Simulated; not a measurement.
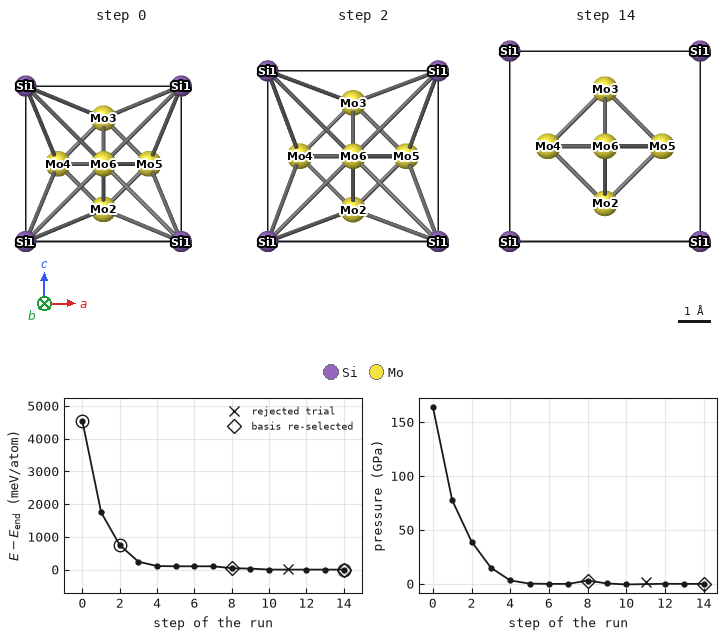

Frames of a relaxation of a crystal of SiMo₆ (a generated structure, set up in Pm-3m) (coarse preliminary run), marked on the history of the run. The picture is a ball-and-stick view of the cell of the calculation, seen along the b axis.

These are results of an electronic-structure code, DFT PBE, scalar-relativistic, plane waves, PAW, not measurements.

The input:
```yaml
crystal:
  lattice:
    - [4.9065277, 0.0, 0.0]
    - [0.0, 4.9065277, 0.0]
    - [0.0, 0.0, 4.9065277]
  atoms:
    - { symbol: Si, position: [0.0, 0.0, 0.0] }
    - { symbol: Mo, position: [0.5, 0.5, 0.207] }
    - { symbol: Mo, position: [0.5, 0.5, 0.793] }
    - { symbol: Mo, position: [0.207, 0.5, 0.5] }
    - { symbol: Mo, position: [0.793, 0.5, 0.5] }
    - { symbol: Mo, position: [0.5, 0.207, 0.5] }
    - { symbol: Mo, position: [0.5, 0.793, 0.5] }
basis:
  ecutwfc: 420
kpoints:
  mp_grid: { grid: [4, 4, 4] }
hamiltonian:
  xc: pbe
scf:
  occupations: { method: gaussian, width: 0.1 }
  lower_state_search: "off"
output:
  forces: true
  stress: true
  eigenvalues: true
relax:
  adjacent_minimum: "off"
  f_tol: 0.04
  max_steps: 70
  cell: { stress_tol: 0.4 }
```

Launched with:
```bash
dft run input.yaml --threads 1 --pin off --max-ram 2048MiB --backend cpu --events-out ev --progress --plain --runs-dir out
```

**Describe the path.**

The energy falls by 4526 meV per atom in 11 accepted moves (14 points after the start). The largest force component goes from 25 to 0.0021 eV/Å. Pressure: 164.34 GPa at the start and −0.02 GPa at the end. The line search rejected the trial step at point 11 of the run, counted from 0. The SCF was repeated twice at an unchanged geometry on a basis and grid sized afresh for the cell, which shifted the energy by 57.9 meV per atom at most. The largest moves relative to the cell, 0.041 Å, are those of Mo2, Mo3, Mo4, Mo5, Mo6 and Mo7. Mo3 goes along +c. Si stays in place. The drawn cell changes as follows: a = b = c 4.907 → 6.013 Å (+22.5 %); the volume changes by +84.0 %. Near-neighbour distances that change, for instance: Si1–Mo2 3.615 → 4.419 Å, Mo2–Mo3 2.875 → 3.605 Å, Mo2–Mo4 2.033 → 2.549 Å, Mo2–Mo3 (another image) 2.031 → 2.408 Å. The space group stays Pm-3m (No. 221). Cost: 98 s on 1 thread of Arm Neoverse V1, on a shared host, peak memory 0.47 GiB. Energy changes below include the shifts from bases selected anew. From step 0 to 2: Mo atoms move most (0.11 Å), volume +32.2 %, energy −3781 meV per atom. From step 2 to 14: Mo atoms move most (0.08 Å), volume +39.1 %, energy −745 meV per atom.

| step | E − E(0), meV/atom | largest force component, eV/Å | pressure, GPa | volume, Å³/atom | note |
| --- | --- | --- | --- | --- | --- |
| 0 | 0.00 | 24.5957 | 164.34 | 16.874 |  |
| 1 | -2775.29 | 1.8002 | 77.59 | 19.463 |  |
| 2 | -3780.59 | 1.2668 | 39.24 | 22.316 |  |
| 3 | -4285.17 | 0.5878 | 15.03 | 25.423 |  |
| 4 | -4416.53 | 0.1897 | 3.18 | 27.820 |  |
| 5 | -4424.11 | 0.0618 | 0.25 | 28.541 |  |
| 6 | -4424.16 | 0.0498 | -0.01 | 28.604 |  |
| 7 | -4424.28 | 0.0212 | 0.00 | 28.587 |  |
| 8 | -4482.17 | 0.0039 | 3.12 | 28.587 | same geometry, new basis |
| 9 | -4494.69 | 0.3053 | 0.38 | 29.685 |  |
| 10 | -4524.49 | 0.2426 | -0.52 | 31.078 |  |
| 11 | -4495.32 | 1.4239 | 1.34 | 32.103 | rejected |
| 12 | -4525.40 | 0.0455 | 0.09 | 31.050 |  |
| 13 | -4525.43 | 0.0017 | 0.00 | 31.051 |  |
| 14 | -4525.75 | 0.0021 | -0.02 | 31.051 | same geometry, new basis |
